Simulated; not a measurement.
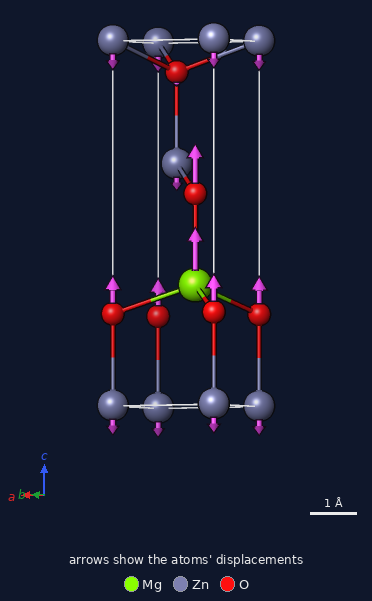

Normal modes of crystalline MgZn$_{2}$O$_{3}$ (a generated structure), at the zone centre. The optical levels lie at 79 (×2), 111 (×2), 217, 294, 358 (×2), 380 (×2), 413, 501 (×2), 528, 562 cm⁻¹. One mode is drawn. The pink arrows give the relative displacements of the atoms. Style: ball-and-stick. Shown: the cell of the calculation, from a free direction.

Level of theory: DFT PBE, scalar-relativistic, plane waves, PAW. Set-up: plane-wave cutoff 420 eV; k-point mesh 12 × 12 × 4; occupations fixed; no spin polarisation.

Frequencies are those without the non-analytic (LO–TO) term.

To which level does it belong?

The level at 294 cm⁻¹. This is the A₁ mode, optical level 4 of 10, counted from below, infrared- and Raman-active by symmetry. The Mg and O (1b) and O (1a) sublattices move against the Zn (1a) and Zn (1c) and O (1c) sublattices, along c; it stretches short O–Zn bonds (2.00 Å); the kinetic energy is shared as Mg 39 %, O 33 %, Zn 28 %. Its infrared intensity is 1.8 (D/Å)²/amu.

Timing: the PBE phonon run behind this needed 13 min (wall time) on 4 threads of Arm Neoverse V2, with a peak memory of 2.7 GiB. Launch command: `dft run input.yaml --threads 4 --pin off --max-ram 8192MiB --backend cpu --events-out ev --progress --plain --runs-dir out`. The host was shared, and the program was a development build.
